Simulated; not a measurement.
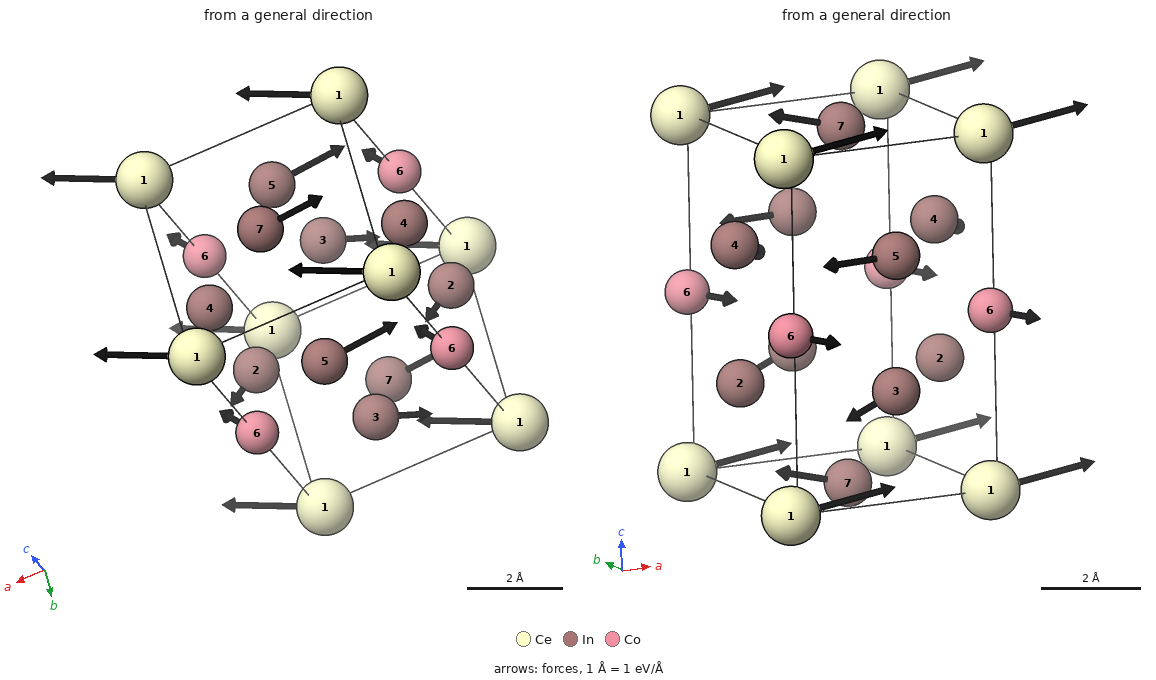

The figure gives a spheres-only picture of the atoms, viewed from two general directions. The edges of the simulation cell are marked. The arrows are the computed forces on the atoms.

System: CeIn$_{5}$Co. Setup: DFT, PAW plane waves, PBE; cutoff 420 eV, a 4×4×3 sampling of the Brillouin zone, Fermi-Dirac smearing of 0.1 eV, no spin polarisation (a spin-restricted run, not always the ground state).

**Is this geometry relaxed?**

No. The atoms still feel forces of up to about 1.6 eV/Å, far above a usual threshold of 0.01 to 0.03 eV/Å.

**On which atom is the force largest?**

Ce1, about 1.6 eV/Å.

**How do the mean forces compare between the elements?**

Mean magnitudes: about Ce 1.6 eV/Å, In 1 eV/Å, Co 0.72 eV/Å.

The structure is a known structure type with the cell strained and the atoms shaken on purpose; no relaxation was done. A calculation with the program used it as input.

The run behind this (7 atoms in its input) took 81 s (wall time) on one thread (processor not recorded). The program was a development build.
